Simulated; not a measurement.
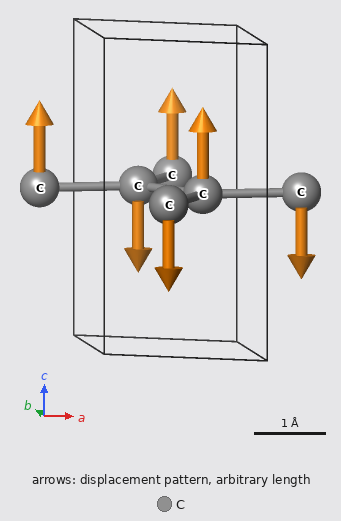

One vibrational mode of crystalline C (a generated structure) at the zone centre. The orange arrows give the relative displacements of the atoms. A ball-and-stick model of the cell of the calculation, seen slightly off an axis.

Method: DFT PBE, scalar-relativistic, plane waves, PAW.

Input file:
```yaml
crystal:
  lattice:
    - [2.4665066355, 0.0, 0.0]
    - [-1.2332533178, 2.1360574049, 0.0]
    - [0.0, 0.0, 4.5221049811]
  atoms:
    - { symbol: C, position: [0.6666666667, 0.3333333333, 0.5] }
    - { symbol: C, position: [0.3333333333, 0.6666666667, 0.5] }
basis:
  ecutwfc: 420
kpoints:
  mp_grid: { grid: [24, 24, 12] }
hamiltonian:
  xc: pbe
scf:
  occupations: { method: fermi_dirac, width: 0.15 }
output:
  eigenvalues: true
phonons:
  method: dfpt
  eigenvectors: true
```

Command:
```bash
dft run input.yaml --threads 1 --pin off --max-ram 2560MiB --backend cpu --events-out ev --progress --plain --runs-dir out
```

The frequencies depend somewhat on the k-mesh and the smearing.

> Describe the mode and give its frequency.

This is the B₁g mode at 872 cm⁻¹, the lowest optical level, silent by symmetry (neither infrared- nor Raman-active). All motion is along c; atoms of one kind move against one another, with no net shift of their sublattice; the C–C bond lengths don't change to first order, so for these it is a bending, tilting or sliding motion.

Limits of the set-up: without a dispersion correction the spacing of layers or molecules that only dispersion holds together is unreliable.

A run of the PBE phonon calculation behind this took 39 s of wall time on one thread of Arm Neoverse V2, with a peak memory of 0.8 GiB. The host was shared, so the time is rough. The program was a development build.
